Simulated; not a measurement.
# Thickness series of a Zr/SiC/Zr junction, part 4 of 6

Aim: the conductance of Zr/SiC/Zr junctions as the barrier thickens. Both electrodes are Zr hcp(0001); the barrier is SiC wurtzite(0001) (whole bilayers). In the first transport cell, after relaxation, the nearest pair of electrode and barrier is Zr–C at 2.49 Å, at a slant, at the lower face and Zr–Si at 2.81 Å, at a slant, at the upper one. All share a net of side 3.09 Å, which strains the lower electrode by -4.3 % and the barrier by +0.0 %, against typed lattice constants near PBE's. The first steps treat the bulk electrodes alone.

PBE DFT, plane waves, PAW files (the session's first sound run).

So far, transmission at the Fermi level (a spin, zone mean): step 4 (transmission over a wide range of energy) 0.00631. Also channels of the lower lead: step 4 0.868.

## Step 5: Conductance, atomic planes in the barrier 4, gap between the electrodes 7.1 Å

Level of this step: PBE DFT, plane waves, PAW files; ballistic transmission by layer matching between semi-infinite leads.

System of this step: Zr/SiC/Zr. The cell holds 26 atoms: 22 Zr, 2 C and 2 Si. Cell: a = 3.090 Å, b = 3.090 Å, c = 75.259 Å, α = 90.0°, β = 90.0°, γ = 120.0°. Regions: left electrode, 11 atoms (11 Zr); barrier, 4 atoms (2 C and 2 Si); right electrode, 11 atoms (11 Zr). Vacuum lies along c.

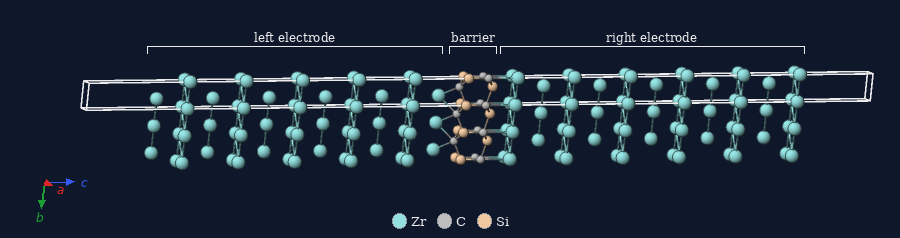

The cell of this step (zirconium light teal, carbon light grey, silicon light orange). 1×3×1 cells are drawn. Some periodic images of atoms are drawn too.

The conductance needs T(E) within ten thermal energies of the Fermi level, on steps under 1.5 kT, and a finer mesh (30×30), since the current can rest on few wavevectors.

Input file input.yaml:

```yaml
crystal:
  lattice:
    - [3.09, 0.0, 0.0]
    - [-1.545, 2.6760184977, 0.0]
    - [0.0, 0.0, 75.2585451667]
  atoms:
    - { symbol: Zr, position: [0.33333333, 0.66666667, 0.0930126936] }
    - { symbol: Zr, position: [0.0, 0.0, 0.1289643464] }
    - { symbol: Zr, position: [0.33333333, 0.66666667, 0.1649159993] }
    - { symbol: Zr, position: [0.0, 0.0, 0.2008676522] }
    - { symbol: Zr, position: [0.33333333, 0.66666667, 0.2368193051] }
    - { symbol: Zr, position: [0.0, 0.0, 0.272770958] }
    - { symbol: Zr, position: [0.33333333, 0.66666667, 0.3087226108] }
    - { symbol: Zr, position: [0.0, 0.0, 0.3446742637] }
    - { symbol: Zr, position: [0.33333333, 0.66666667, 0.3806259166] }
    - { symbol: Zr, position: [0.0, 0.0, 0.4165775695] }
    - { symbol: Zr, position: [0.33333333, 0.66666667, 0.4528004785] }
    - { symbol: C, position: [0.66666667, 0.33333333, 0.4758443193] }
    - { symbol: Si, position: [0.0, 0.0, 0.4844387907] }
    - { symbol: C, position: [0.0, 0.0, 0.5097155014] }
    - { symbol: Si, position: [0.66666667, 0.33333333, 0.5183103958] }
    - { symbol: Zr, position: [0.0, 0.0, 0.5472070237] }
    - { symbol: Zr, position: [0.66666667, 0.33333333, 0.5834224305] }
    - { symbol: Zr, position: [0.0, 0.0, 0.6193740834] }
    - { symbol: Zr, position: [0.66666667, 0.33333333, 0.6553257363] }
    - { symbol: Zr, position: [0.0, 0.0, 0.6912773892] }
    - { symbol: Zr, position: [0.66666667, 0.33333333, 0.727229042] }
    - { symbol: Zr, position: [0.0, 0.0, 0.7631806949] }
    - { symbol: Zr, position: [0.66666667, 0.33333333, 0.7991323478] }
    - { symbol: Zr, position: [0.0, 0.0, 0.8350840007] }
    - { symbol: Zr, position: [0.66666667, 0.33333333, 0.8710356536] }
    - { symbol: Zr, position: [0.0, 0.0, 0.9069873064] }
kpoints:
  mp_grid: { grid: [12, 12, 1] }
scf:
  occupations: { method: fermi_dirac, width: 0.1 }
  max_iter: 150
hamiltonian:
  xc: pbe
output:
  transmission:
    kmesh: [30, 30]
    e_range: [-0.26, 0.27]
    de: 0.0375
    leads: [[4, 6], [20, 22]]
```

Launch:

```console
$ dft run input.yaml --threads 4 --pin off --max-ram 12288MiB --backend cpu --events-out ev --progress --plain --runs-dir out
```

Numbers of over 12 decimals in the logs are rounded to 6 here.

The log of the run:

```text
[...]
Crystal: 26 atoms, lattice volume = 622.305 Å³
Basis set: ecut = 420 eV, 12119 PW (Γ)
Bands: 168, of which v1, the nominal top of the filled ones, is band 140 counted from 1 (139 counted from 0)
Symmetry: 6 space group operations
[...]
k-points: 19 of 144 (time reversal used)
[...]
SCF iter   1: F=—  HF=-93817.600007 eV  |F-HF|=—  |Δ(HF+E_count)|=         —  Δρ=1.56e-2  dr2=1.06e3  ethr=1.77e-3  ⟨swp⟩=8.3  Hψ=14653  notcnv=0
[...]
SCF iter  10: F=-93816.662204 eV  HF=-93816.662204 eV  |F-HF|=1.72e-8  |Δ(HF+E_count)|=   3.17e-9  Δρ=7.68e-7  dr2=2.34e-8  ethr=3.57e-11  ⟨swp⟩=3.1  Hψ=5772  notcnv=0
SCF 1 converged in 10 iterations: F = -93816.662204 eV  dr2 = 2.34e-8
[...]
transmission: 621 of 6097 steps passed
transmission: 1224 of 6097 steps passed
[...]
transmission: 6097 of 6097 steps passed
SCF converged after 10 iterations
Free energy (F): -93816.662204 eV
[...]
Internal energy: -93815.752218 eV  (E = F + TS)
E sigma→0 (E₀):  -93816.207211 eV
Entropy (-TS):   -0.909986 eV (-34.999 meV/atom)
Fermi energy:    11.686541 eV
[...]
--- Band table (eV; the first three rows and the last of 19) ---
  k-point 0: bands = [... 136 lower, 12.1230, 12.1296, 12.3067, 12.3095, 12.4619, 12.7095, 12.7095, 12.7469, ... 24 higher]
  k-point 1: bands = [... 136 lower, 11.9369, 11.9416, 12.0335, 12.0352, 12.2018, 12.4925, 12.4999, 12.5060, ... 24 higher]
  k-point 2: bands = [... 136 lower, 11.7075, 11.7327, 11.7604, 11.7741, 11.8189, 11.9587, 11.9867, 12.0302, ... 24 higher]
  k-point 18: bands = [... 136 lower, 11.1173, 11.1181, 11.1558, 11.2842, 11.7153, 11.8017, 11.8023, 11.8030, ... 24 higher]
--- Transmission ---
  basis      : 73 plane waves across, 67 finite elements along
  points     : 91, standing for a mesh of 30 x 30
  filling    : by the input's occupations and mesh, since the crystals that have channels conduct as metals do. If one of these is a semiconductor, that mesh has misplaced its level
[...]
filled         : 30.1 meV under the level at which it is neutral
    channels       : 7.988889e-1 a spin
    conductance    : 7.5655e14 S/m² at 300 K; may be off by some 0.0 % by where its bands' edges are placed, 8.2 % from the k-mesh, 9.5 % from the distance to neutral
    slowest decay  : 0.0059 /Å at (0.1333, 0.1000)
[...]
filled         : 33.7 meV under the level at which it is neutral
    channels       : 7.988889e-1 a spin
[...]
slowest decay  : 0.0091 /Å at (0.1333, 0.1000)
  junction   : crystal 0 to crystal 1, 19.87 to 51.37 Å
    transmission   : 1.351177e-1 a spin
    conductance    : 1.2848e14 S/m² at 300 K (1.3784e14 on every other point, 1.2753e14 on every other energy)
    error estimate : 0.7 % from the energy spacing and 2.6 % from band edges of the leads and from resonances (wavevectors taken as independent; lower de), 5.6 % from the k-mesh, 49.8 % from the steps of its leads' Hamiltonians or their offsets (lay more layers), 9.5 % from the distance to neutral
    resistance     : 6.4539e-3 Ω µm² beyond half of each lead's own
```

It took 7.2 min on 4 threads of Arm Neoverse V1, shared host; peak memory 3 GiB; 19 min of CPU time.

This step gave:

- free energy: -93816.6622 eV
- Fermi energy: 11.69 eV
- transmission at the Fermi level (a spin, zone mean): 0.1351
- channels of the lower lead: 0.7989
- channels of the upper lead: 0.7989
- ballistic conductance of the lower lead: 7.57e14 S/m²
- potential step in the upper lead: 7.4 meV
- ballistic conductance of the upper lead: 7.47e14 S/m²
- junction conductance: 1.28e14 S/m²
- error estimates by source, in the log's order: 0.7, 2.6, 5.6, 49.8, 9.5 %
- resistance-area product beyond the leads: 0.006454 Ω um²

One spin. The transmission, zone mean by energy, zero at the Fermi level:

| energy (eV) | transmission, zone mean |
| --- | --- |
| -0.260 | 0.116 |
| -0.223 | 0.116 |
| -0.185 | 0.114 |
| -0.147 | 0.108 |
| -0.110 | 0.112 |
| -0.072 | 0.118 |
| -0.035 | 0.113 |
| 0.003 | 0.135 |
| 0.040 | 0.173 |
| 0.077 | 0.158 |
| 0.115 | 0.160 |
| 0.152 | 0.159 |
| 0.190 | 0.137 |
| 0.228 | 0.137 |
| 0.265 | 0.124 |

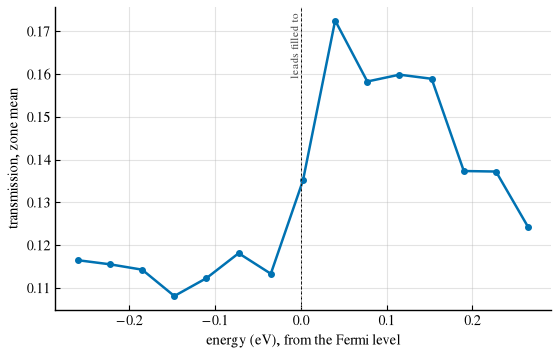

Transmission, zone mean, plotted against energy.

One spin. Open channels, zone mean against energy, zero at the Fermi level:

| energy (eV) | lower lead | upper lead |
| --- | --- | --- |
| -0.260 | 0.746 | 0.746 |
| -0.223 | 0.786 | 0.772 |
| -0.185 | 0.699 | 0.699 |
| -0.147 | 0.686 | 0.666 |
| -0.110 | 0.659 | 0.672 |
| -0.072 | 0.659 | 0.659 |
| -0.035 | 0.672 | 0.672 |
| 0.003 | 0.799 | 0.799 |
| 0.040 | 0.952 | 0.966 |
| 0.077 | 1.03 | 0.966 |
| 0.115 | 1.09 | 1.08 |
| 0.152 | 1.16 | 1.19 |
| 0.190 | 1.11 | 1.11 |
| 0.228 | 1.17 | 1.17 |
| 0.265 | 1.17 | 1.15 |

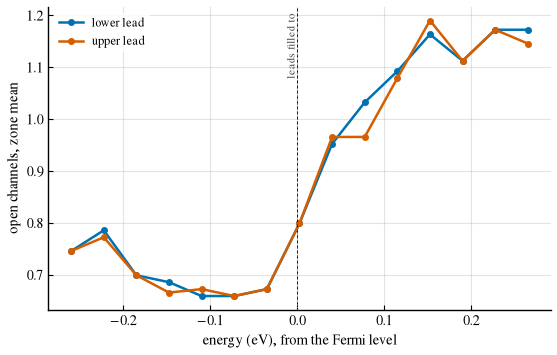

Open channels, zone mean against energy.

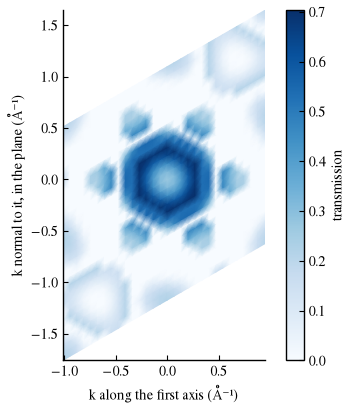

Transmission over k1 and k2. At 0.0025 eV from the Fermi level.

G = 1.3e14 S/m² (1/G = 0.00778 Ω µm²). The largest error estimate is 50 %, from the leads' potential steps. In the worse lead the potential repeats within 58 meV, which the program flags as too much for a lead, so G carries that doubt. By hand, Landauer's formula with T at one energy: G = (e²/h) ΣT / A = 3.874e-5 S × 0.270 / 8.269 Å² = 1.3e14 S/m², with T summed over both spins. The printed value averages T over the Fermi window and is 1.0 times this.

## Step 6: Conductance on a fine mesh, 30 atoms

System of this step: Zr/SiC/Zr. The cell holds 30 atoms: 22 Zr, 4 C and 4 Si. Cell: a = 3.090 Å, b = 3.090 Å, c = 80.328 Å, α = 90.0°, β = 90.0°, γ = 120.0°. Regions: left electrode, 11 atoms (11 Zr); barrier, 8 atoms (4 C and 4 Si); right electrode, 11 atoms (11 Zr). Vacuum lies along c.

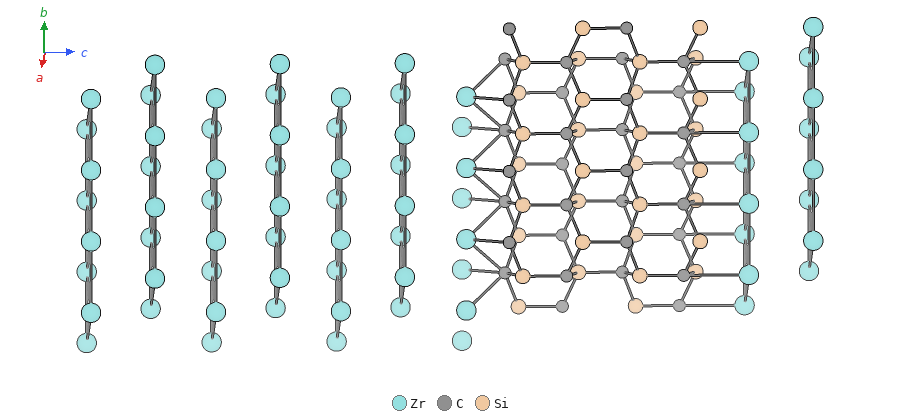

The cell of this step (zirconium light teal, carbon grey, silicon light orange). Drawn is a stretch of 31 Å of the 66 Å that the atoms span along c, seen along the normal of the bc plane, with neighbouring cells across it. Bonds to atoms that aren't drawn are left out.

Barrier layers are added or taken out in the middle, and the relaxed faces stay.

Input file input.yaml:

```yaml
crystal:
  lattice:
    - [3.09, 0.0, 0.0]
    - [-1.545, 2.6760184977, 0.0]
    - [0.0, 0.0, 80.3280884947]
  atoms:
    - { symbol: Zr, position: [0.33333333, 0.66666667, 0.0871426189] }
    - { symbol: Zr, position: [0.0, 0.0, 0.1208253461] }
    - { symbol: Zr, position: [0.33333333, 0.66666667, 0.1545080733] }
    - { symbol: Zr, position: [0.0, 0.0, 0.1881908005] }
    - { symbol: Zr, position: [0.33333333, 0.66666667, 0.2218735277] }
    - { symbol: Zr, position: [0.0, 0.0, 0.2555562549] }
    - { symbol: Zr, position: [0.33333333, 0.66666667, 0.2892389821] }
    - { symbol: Zr, position: [0.0, 0.0, 0.3229217093] }
    - { symbol: Zr, position: [0.33333333, 0.66666667, 0.3566044365] }
    - { symbol: Zr, position: [0.0, 0.0, 0.3902871637] }
    - { symbol: Zr, position: [0.33333333, 0.66666667, 0.424224028] }
    - { symbol: C, position: [0.66666667, 0.33333333, 0.4458135612] }
    - { symbol: Si, position: [0.0, 0.0, 0.4538656315] }
    - { symbol: C, position: [0.0, 0.0, 0.4775471171] }
    - { symbol: Si, position: [0.66666667, 0.33333333, 0.4853942681] }
    - { symbol: C, position: [0.66666667, 0.33333333, 0.5091034845] }
    - { symbol: Si, position: [0.0, 0.0, 0.517001531] }
    - { symbol: C, position: [0.0, 0.0, 0.540657586] }
    - { symbol: Si, position: [0.66666667, 0.33333333, 0.5487100526] }
    - { symbol: Zr, position: [0.0, 0.0, 0.5757830008] }
    - { symbol: Zr, position: [0.66666667, 0.33333333, 0.6097128363] }
    - { symbol: Zr, position: [0.0, 0.0, 0.6433955635] }
    - { symbol: Zr, position: [0.66666667, 0.33333333, 0.6770782907] }
    - { symbol: Zr, position: [0.0, 0.0, 0.7107610179] }
    - { symbol: Zr, position: [0.66666667, 0.33333333, 0.7444437451] }
    - { symbol: Zr, position: [0.0, 0.0, 0.7781264723] }
    - { symbol: Zr, position: [0.66666667, 0.33333333, 0.8118091995] }
    - { symbol: Zr, position: [0.0, 0.0, 0.8454919267] }
    - { symbol: Zr, position: [0.66666667, 0.33333333, 0.8791746539] }
    - { symbol: Zr, position: [0.0, 0.0, 0.9128573811] }
kpoints:
  mp_grid: { grid: [12, 12, 1] }
scf:
  occupations: { method: fermi_dirac, width: 0.1 }
  max_iter: 150
hamiltonian:
  xc: pbe
output:
  transmission:
    kmesh: [30, 30]
    e_range: [-0.26, 0.27]
    de: 0.0375
    leads: [[4, 6], [24, 26]]
```

The log of the run:

```text
[...]
Crystal: 30 atoms, lattice volume = 664.225 Å³
Basis set: ecut = 420 eV, 12917 PW (Γ)
Bands: 178, of which v1, the nominal top of the filled ones, is band 148 counted from 1 (147 counted from 0)
Symmetry: 6 space group operations
[...]
k-points: 19 of 144 (time reversal used)
[...]
SCF iter   1: F=—  HF=-95591.529817 eV  |F-HF|=—  |Δ(HF+E_count)|=         —  Δρ=1.24e-2  dr2=7.11e2  ethr=1.77e-3  ⟨swp⟩=8.9  Hψ=16101  notcnv=0
[...]
SCF iter  11: F=-95590.920157 eV  HF=-95590.920157 eV  |F-HF|=2.37e-8  |Δ(HF+E_count)|=   4.18e-9  Δρ=8.58e-7  dr2=3.27e-8  ethr=3.38e-11  ⟨swp⟩=3.0  Hψ=5265  notcnv=0
SCF 1 converged in 11 iterations: F = -95590.920157 eV  dr2 = 3.27e-8
[...]
transmission: 684 of 6734 steps passed
transmission: 1350 of 6734 steps passed
[...]
transmission: 6734 of 6734 steps passed
SCF converged after 11 iterations
Free energy (F): -95590.920157 eV
[...]
Internal energy: -95590.009147 eV  (E = F + TS)
E sigma→0 (E₀):  -95590.464652 eV
Entropy (-TS):   -0.911011 eV (-30.367 meV/atom)
Fermi energy:    11.644597 eV
[...]
--- Band table (eV; the first three rows and the last of 19) ---
  k-point 0: bands = [... 144 lower, 12.0787, 12.0825, 12.1965, 12.2659, 12.2740, 12.6655, 12.6655, 12.7047, ... 26 higher]
  k-point 1: bands = [... 144 lower, 11.8949, 11.9009, 11.9916, 11.9932, 12.0509, 12.4491, 12.4545, 12.4635, ... 26 higher]
  k-point 2: bands = [... 144 lower, 11.6638, 11.7007, 11.7181, 11.7431, 11.7511, 11.9139, 11.9424, 11.9894, ... 26 higher]
  k-point 18: bands = [... 144 lower, 11.0753, 11.0762, 11.1433, 11.1620, 11.6639, 11.7575, 11.7603, 11.7611, ... 26 higher]
--- Transmission ---
  basis      : 73 plane waves across, 74 finite elements along
  points     : 91, standing for a mesh of 30 x 30
[...]
filled         : 30.0 meV under the level at which it is neutral
    channels       : 7.988889e-1 a spin
[...]
slowest decay  : 0.0058 /Å at (0.1333, 0.1000)
[...]
filled         : 33.9 meV under the level at which it is neutral
    channels       : 7.988889e-1 a spin
[...]
slowest decay  : 0.0092 /Å at (0.1333, 0.1000)
  junction   : crystal 0 to crystal 1, 19.87 to 56.44 Å
    transmission   : 6.752234e-3 a spin
[...]
resistance     : 1.5637e-1 Ω µm² beyond half of each lead's own
```

Wall time 8.4 min (4 threads); peak memory 3.3 GiB.

Numbers from this step:

```yaml
free_energy: -95590.9202 eV
fermi_energy: 11.64 eV
transmission_at_the_fermi_level_a_spin_zone_mean: 0.006752
potential_step_in_the_upper_lead: 7.5 meV
junction_conductance: 6.34e12 S/m²
error_estimates_by_source_in_the_log_s_order: 0.4, 22, 7.4, 25.1, 1.7 %
resistance_area_product_beyond_the_leads: 0.1564 Ω um²
```

One spin. Table of transmission, zone mean by energy, zero at the Fermi level:

| energy (eV) | transmission, zone mean |
| --- | --- |
| -0.260 | 0.00760 |
| -0.223 | 0.00738 |
| -0.185 | 0.00706 |
| -0.147 | 0.00674 |
| -0.110 | 0.00673 |
| -0.072 | 0.00692 |
| -0.035 | 0.00657 |
| 0.003 | 0.00675 |
| 0.040 | 0.00727 |
| 0.077 | 0.00687 |
| 0.115 | 0.00734 |
| 0.152 | 0.00724 |
| 0.190 | 0.00628 |
| 0.228 | 0.00562 |
| 0.265 | 0.00388 |

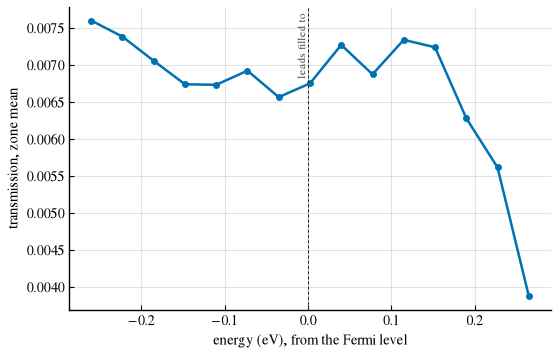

Transmission, zone mean against energy.

One spin. Table of open channels, zone mean by energy, zero at the Fermi level:

| energy (eV) | lower lead | upper lead |
| --- | --- | --- |
| -0.260 | 0.746 | 0.746 |
| -0.223 | 0.786 | 0.772 |
| -0.185 | 0.686 | 0.699 |
| -0.147 | 0.686 | 0.666 |
| -0.110 | 0.672 | 0.672 |
| -0.072 | 0.659 | 0.659 |
| -0.035 | 0.672 | 0.672 |
| 0.003 | 0.799 | 0.799 |
| 0.040 | 0.952 | 0.966 |
| 0.077 | 1.03 | 0.966 |
| 0.115 | 1.09 | 1.08 |
| 0.152 | 1.16 | 1.19 |
| 0.190 | 1.11 | 1.11 |
| 0.228 | 1.17 | 1.17 |
| 0.265 | 1.17 | 1.15 |

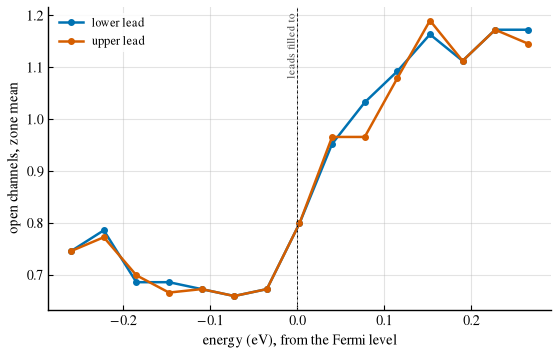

Open channels, zone mean against energy.

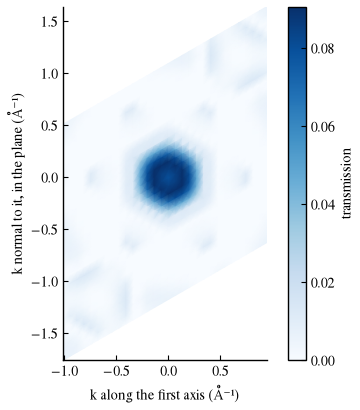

Transmission over k1 and k2. At 0.0025 eV from the Fermi level.

G = 6.3e12 S/m² (1/G = 0.158 Ω µm²), 0.049 times the step before of this kind. The largest error estimate is 25 %, from the leads' potential steps. In the worse lead the potential repeats within 58 meV, which the program flags as too much for a lead, so G carries that doubt.

(Continued in part 5 of 6.)

[Logs are printed without paths, hosts, clocks, repeated set-up lines and the standing remarks that a program may print on its own settings, such as how far it seeks lower states.]

[Hosts, paths, dates, database ids (printed as entryN), source tags and the programs' standing remarks are cut or masked in the printed files.]
